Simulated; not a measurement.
**Dielectric-response calculation of TlBiS$_{2}$**

System: TlBiS$_{2}$ (R-3m, 4 atoms in the cell).
Method: DFT, PBE, plane waves, PAW, no spin polarisation.

The structure was built on a prototype by a generator; it need not be a known phase. The geometry comes from this level: r2SCAN.

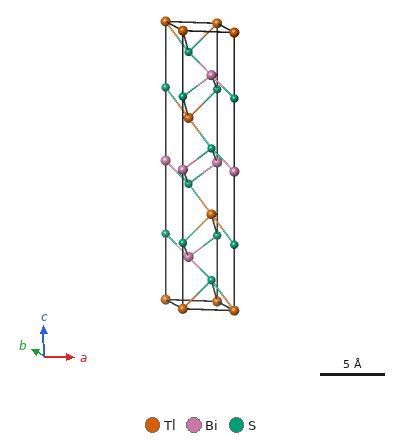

Fig. 1: The structure (ball-and-stick view of the cell 3 times as large as that of the calculation, set on its symmetry axes, seen slightly off an axis). An atom can appear more than once, as a periodic image. Near neighbours in the periodic cell (some may lie outside the picture): Tl has 6 S at 3.20 Å; Bi has 6 S at 2.85 Å; S has 3 Bi at 2.85 Å and 3 Tl at 3.20 Å.

The input:
```yaml
crystal:
  lattice:
    - [2.0614890919, 1.1902012822, 7.4182535223]
    - [-2.0614890919, 1.1902012822, 7.4182535223]
    - [0.0, -2.3804025643, 7.4182535223]
  atoms:
    - { symbol: Tl, position: [1.0, 0.0, 0.0] }
    - { symbol: Bi, position: [0.5, 0.5, 0.5] }
    - { symbol: S, position: [0.2369377339, 0.2369377339, 0.2369377339] }
    - { symbol: S, position: [0.7630622661, 0.7630622661, 0.7630622661] }
kpoints:
  mp_grid: { grid: [6, 6, 6] }
hamiltonian:
  xc: pbe
scf:
  occupations: { method: fixed }
dielectric: {}
```

Launch command:
```bash
dft run input.yaml --threads 2 --pin off --max-ram 2211MiB --backend cpu --events-out ev --progress --plain --runs-dir out
```

The program's output:
```
Engine: dft, aarch64-unknown-linux-gnu
Pseudopotentials: kind: paw
Pseudopotential: Tl, paw, valence charge 13, recommended cutoff 420 eV (normal), Tl.paw
Pseudopotential: Bi, paw, valence charge 15, recommended cutoff 420 eV (normal), Bi.paw
Pseudopotential: S, paw, valence charge 6, recommended cutoff 420 eV (normal), S.paw
Functional definition: PBE
  parameter kappa = 0.804
  parameter beta = 0.06672455060314922
  exchange = pbe_x(kappa = kappa, mu = beta*pi^2/3)
  correlation = pbe_c(beta = beta)
Crystal: 4 atoms, lattice volume = 109.208 Å³
Basis set: ecut = 420 eV, 2113 PW (Γ), exchange–correlation on 108×108×108 points (8 copies of the dense FFT grid, shifted against one another)
Bands: 24, of which v1, the nominal top of the filled ones, is band 20 counted from 1 (19 counted from 0)
Symmetry: 12 space group operations
k-points: 68 of 216 (irreducible under 2 space group operations, time reversal used)
Non-local potential: Tl, projectors of the file, l = 0: 2, l = 1: 2, l = 2: 2, l = 3: 1
Non-local potential: Bi, projectors of the file, l = 0: 2, l = 1: 2, l = 2: 2, l = 3: 2
Non-local potential: S, projectors of the file, l = 0: 2, l = 1: 2, l = 2: 2
PAW form: soft (Blöchl's): semilocal exchange-correlation on the pseudo side does not see the compensation charge
PAW one-centre angular grid: Tl, 590 points (default); XC on 64 Gauss nodes
PAW one-centre angular grid: Bi, 590 points (default); XC on 64 Gauss nodes
PAW one-centre angular grid: S, 110 points (default); XC on 64 Gauss nodes
Initial density: superposition of atomic densities (neutral atoms: chi_scale 0, normalization atom), corrected by the library's trained network
Initial wavefunctions: pseudopotential atomic-orbital guess
Functional: x = pbe(κ = 0.804, μ = 0.2195149727645171), c = pbe(β = 0.06672455060314922)
SCF iter   1: F=—  HF=-25646.526345 eV  |F-HF|=—  |Δ(HF+E_count)|=         —  Δρ=8.46e-4  dr2=9.99e-4  ethr=1.77e-3  ⟨swp⟩=5.0  Hψ=6518  notcnv=0  defer=127
preconditioner: auto → Resta (q_TF=auto, 2.308 Å⁻¹)  ε∞=4.8  [insulator: Δε(μ)=0.476 eV  Ē_g=10.040 eV  n_scr=28 (ndim 8)  ℏωp=19.5 eV  f_vac=0.008  ε∞_Penn≈4.8]
SCF iter   2: F=—  HF=-25646.524411 eV  |F-HF|=—  |Δ(HF+E_count)|=   1.93e-3  Δρ=4.19e-4  dr2=1.47e-4  ethr=2.50e-6  ⟨swp⟩=2.3  Hψ=3694  notcnv=0  defer=133
SCF iter   3: F=—  HF=-25646.524543 eV  |F-HF|=—  |Δ(HF+E_count)|=   1.32e-4  Δρ=1.74e-4  dr2=3.07e-5  ethr=3.67e-7  ⟨swp⟩=2.0  Hψ=2345  notcnv=0  defer=131
SCF iter   4: F=—  HF=-25646.524587 eV  |F-HF|=—  |Δ(HF+E_count)|=   4.42e-5  Δρ=5.82e-5  dr2=6.11e-6  ethr=7.66e-8  ⟨swp⟩=2.0  Hψ=2420  notcnv=0  defer=46
SCF iter   5: F=—  HF=-25646.524580 eV  |F-HF|=—  |Δ(HF+E_count)|=   6.51e-6  Δρ=1.61e-5  dr2=4.47e-7  ethr=1.53e-8  ⟨swp⟩=2.1  Hψ=2641  notcnv=0
SCF iter   6: F=—  HF=-25646.524572 eV  |F-HF|=—  |Δ(HF+E_count)|=   8.51e-6  Δρ=5.04e-6  dr2=4.60e-8  ethr=1.12e-9  ⟨swp⟩=2.0  Hψ=2250  notcnv=0
SCF iter   7: F=—  HF=-25646.524572 eV  |F-HF|=—  |Δ(HF+E_count)|=   6.49e-8  Δρ=1.20e-6  dr2=1.49e-9  ethr=1.15e-10  ⟨swp⟩=2.0  Hψ=2648  notcnv=0
SCF iter   8: F=—  HF=-25646.524572 eV  |F-HF|=—  |Δ(HF+E_count)|=   1.18e-9  Δρ=3.16e-7  dr2=1.05e-10  ethr=3.73e-12  ⟨swp⟩=2.0  Hψ=2992  notcnv=0
SCF iter   9: F=-25646.524572 eV  HF=-25646.524572 eV  |F-HF|=0.00e0  |Δ(HF+E_count)|=  6.55e-11  Δρ=9.12e-8  dr2=8.87e-12  ethr=1.00e-12  ⟨swp⟩=4.2  Hψ=5303  notcnv=0
SCF 1 converged in 9 iterations: F = -25646.524572 eV  dr2 = 8.87e-12
  greatest PAW one-centre occupation: 0.990 electrons in one spin orbital (limit 2), on the Bi atom at site 1 (counted from 0), in its partial waves of l = 2
NSCF: frozen V_eff on 5 k-points
DFPT response loops at Γ: preconditioner auto → Resta (q_TF=auto, 2.308 Å⁻¹)  ε∞=11.2 (no band partly filled); β = 1.00, the filter's whole step (`scf.mixing.beta` (0.50) is not read by the response loops at its default; to damp them type it under 1.00, their step now; it binds the ground state too); Broyden in place of MSR1
── the response to a field inside a basis, on 12×12×12 k-points: an SCF that follows is theirs, and a resumed run solves both again ──
Bands: 21, of which v1, the nominal top of the filled ones, is band 20 counted from 1 (19 counted from 0)
k-points: 182
Initial density: handed on by an earlier stage of this run
Initial wavefunctions: pseudopotential atomic-orbital guess (no wavefunctions were taken with the density)
Eigensolver: Dense (182 Hₖ)
SCF iter   1: F=—  HF=-25646.514732 eV  |F-HF|=—  |Δ(HF+E_count)|=         —  Δρ=1.28e-4  dr2=1.38e-5  ethr=1.00e-1
preconditioner: auto → Resta (q_TF=auto, 2.308 Å⁻¹)  ε∞=5.8  [insulator: Δε(μ)=0.491 eV  Ē_g=8.903 eV  n_scr=28 (ndim 8)  ℏωp=19.5 eV  f_vac=0.009  ε∞_Penn≈5.8]
SCF iter   2: F=—  HF=-25646.514732 eV  |F-HF|=—  |Δ(HF+E_count)|=   5.16e-7  Δρ=6.59e-5  dr2=3.95e-6  ethr=3.46e-8
SCF iter   3: F=—  HF=-25646.514732 eV  |F-HF|=—  |Δ(HF+E_count)|=   1.18e-7  Δρ=1.04e-5  dr2=2.31e-7  ethr=9.87e-9
SCF iter   4: F=-25646.514732 eV  HF=-25646.514732 eV  |F-HF|=7.36e-9  |Δ(HF+E_count)|=   1.80e-8  Δρ=4.00e-6  dr2=2.26e-8  ethr=5.78e-10
SCF 1 converged in 4 iterations: F = -25646.514732 eV  dr2 = 2.26e-8
DFPT response loops at Γ: preconditioner auto → Resta (q_TF=auto, 2.308 Å⁻¹)  ε∞=11.1 (no band partly filled); β = 1.00, the filter's whole step (`scf.mixing.beta` (0.50) is not read by the response loops at its default; to damp them type it under 1.00, their step now; it binds the ground state too); Broyden in place of MSR1
SCF converged after 9 iterations
Free energy (F): -25646.524572 eV
Harris-Foulkes:  -25646.524572 eV  (|F-HF|=0.00e0)
Internal energy: -25646.524572 eV  (E = F + TS)
E sigma→0 (E₀):  -25646.524572 eV
Fermi energy:    7.615783 eV
--- Per-component energies (eV) ---
  E_band       = -141.286419
  E_kinetic    = 844.964897
  E_local      = -2858.710651  (includes V_loc(G=0)·N_el)
  E_nonlocal   = 937.460769
  E_hartree    = 981.077213
  E_xc         = -577.327544
  E_vxc        = -461.983464  (∫ρ·V_xc dr)
  E_paw        = -22025.286091  (= ΣΔE_a)
  E_vpaw       = -565.172001  (= ΣTr[D̂ρ^β])
  E_aug_tail   = -0.000398  (compensation charges beyond the density's cutoff)
  E_ewald      = -2948.702767
  E_smearing   = -0.000000  (= −TS)
  E_closure    = -0.000000  (closes the sum)
  Σ components = -25646.524572   (vs F -25646.524572, Δ=0.00e0)
--- Band table (eV; the first three rows and the last of 68) ---
  k-point 0: bands = ["-15.4278", "-15.4182", "-15.4182", "-15.4077", "-15.4077", "-6.3526", "-4.5430", "-3.1342", "-3.1342", "-3.0889", "-3.0332", "-3.0332", "-1.3313", "2.2263", "5.4661", "5.5332", "5.5332", "6.0967", "6.0967", "7.6158", "8.0924", "9.6530", "9.6530", "13.0747"]
  k-point 1: bands = ["-15.4259", "-15.4198", "-15.4121", "-15.4112", "-15.4076", "-6.1044", "-4.4743", "-3.1348", "-3.1061", "-3.0689", "-3.0386", "-3.0163", "-1.4607", "1.9642", "4.5547", "5.1208", "5.4619", "6.0639", "6.2181", "6.8649", "9.1540", "10.1342", "10.4240", "11.9208"]
  k-point 2: bands = ["-15.4344", "-15.4201", "-15.4116", "-15.4084", "-15.3958", "-5.4225", "-4.3619", "-3.1497", "-3.0554", "-3.0429", "-3.0353", "-2.9886", "-2.0688", "2.0835", "3.1843", "4.5502", "5.2432", "5.8907", "5.9559", "6.4197", "9.6289", "10.0766", "10.8203", "11.7843"]
  k-point 67: bands = ["-15.4278", "-15.4182", "-15.4182", "-15.4077", "-15.4077", "-6.2992", "-4.7086", "-3.1343", "-3.1343", "-3.0882", "-3.0332", "-3.0332", "-0.9607", "1.7239", "5.5774", "5.5774", "5.9851", "6.0156", "6.0156", "6.9838", "8.9156", "9.8911", "9.8911", "11.5421"]
--- Dielectric response (ions clamped): 3 representative field directions + reference, inside a basis on a mesh of 1728 k-points (Σ response iterations 18) ---
  ε∞ (high-frequency dielectric tensor):
       14.477509     0.000000     0.000000
        0.000000    14.477509    -0.000000
        0.000000    -0.000000    13.710514
  Born effective charges Z* (e; rows j = field, columns β = displacement):
    site 0:
         1.78217   -0.00000    0.00000
        -0.00000    1.78217    0.00000
        -0.00000    0.00000    3.83359
    site 1:
         6.59119    0.00000    0.00000
         0.00000    6.59119   -0.00000
         0.00000   -0.00000    2.93753
    site 2:
        -4.18668   -0.00000    0.00000
         0.00000   -4.18668    0.00000
         0.00000    0.00000   -3.38556
    site 3:
        -4.18668   -0.00000    0.00000
         0.00000   -4.18668    0.00000
         0.00000    0.00000   -3.38556
  Z* charge neutrality: 3.515e-3 e pre-enforcement
  solved inside a basis spanned on kpoints, on 12×12×12 k-points transformed towards the longest dipole: ε∞ is read to err by 7.3e-2, Z* by 6.8e-2 e (field_mesh: kpoints solves on kpoints); Z* is corrected for what the basis lacks
```

Results in brief:

| quantity | value |
| --- | --- |
| outcome | converged |
| space group (tolerance 0.01 Å) | R-3m (166) |
| electrons treated | 40 |
| free energy | −25646.5246 eV |
| Fermi energy | 7.616 eV |
| gap on the k-point mesh | 0.48 eV |
| ε∞ (xx, yy, zz) | 14.48, 14.48, 13.71 |
| Born charges (mean of the diagonal) | Bi2 (5.37 e); S3, S4 (−3.92 e); Tl1 (2.47 e) |
| hardware | 2 threads of Arm Neoverse N1, 24 GiB of memory available, shared host |
| wall time | 5.3 min (CPU time 11 min) |
| peak memory | 1.6 GiB |

Notes:

Spin–orbit coupling is left out, which matters for Bi and Tl.
